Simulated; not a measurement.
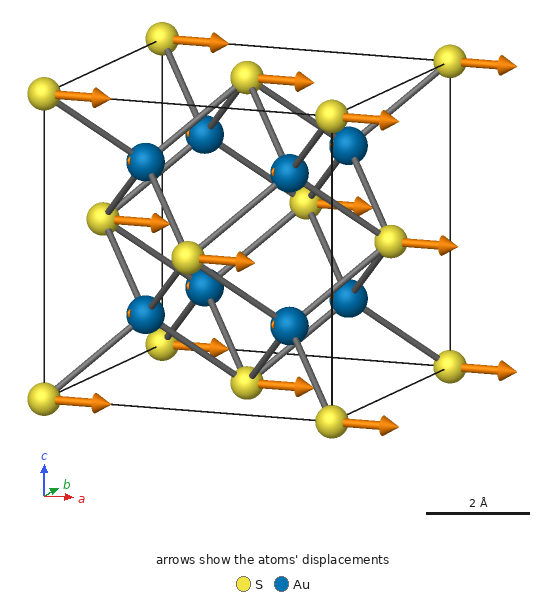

One vibrational mode of solid Au2S (a generated structure) at a fixed volume at the zone centre. Displacements are drawn as orange arrows; their common scale and sign are arbitrary. The picture is a ball-and-stick view of the conventional cell (4 times the calculation's cell), seen slightly off an axis. Lengths and directions refer to the drawn axes.

Method: DFT PBEsol, scalar-relativistic, plane waves, PAW.

The input:
```yaml
crystal:
  lattice:
    - [0.0, 3.0499, 3.0499]
    - [3.0499, 0.0, 3.0499]
    - [3.0499, 3.0499, 0.0]
  atoms:
    - { symbol: S, position: [0.0, 0.0, 0.0] }
    - { symbol: Au, position: [0.25, 0.25, 0.25] }
    - { symbol: Au, position: [0.75, 0.75, 0.75] }
basis:
  ecutwfc: 420
kpoints:
  mp_grid: { grid: [12, 12, 12] }
hamiltonian:
  xc: pbesol
scf:
  occupations: { method: fermi_dirac, width: 0.15 }
output:
  eigenvalues: true
phonons:
  method: dfpt
  eigenvectors: true
```

Command:
```bash
dft run input.yaml --threads 1 --pin off --max-ram 1228MiB --backend cpu --events-out ev --progress --plain --runs-dir out
```

The frequencies depend somewhat on the k-mesh and the smearing.

### What mode is this, and where does it lie in the spectrum?

This is the T₁u mode (triply degenerate; one member of the set is drawn) at 183i cm⁻¹, the lowest optical level, infrared-active by symmetry. The S sublattice moves against the Au sublattice, along a; the kinetic energy is shared as S 92 %, Au 8 %. In this calculation the crystal has no gap, so free carriers would screen its infrared response. The frequency is imaginary, so the structure is unstable against this distortion. Freezing in the drawn pattern lowers the space group from Fm-3m to I4mm (No. 107).

The PBEsol phonon run behind this needed 2.1 min on one thread (processor not recorded). The program was a development build.
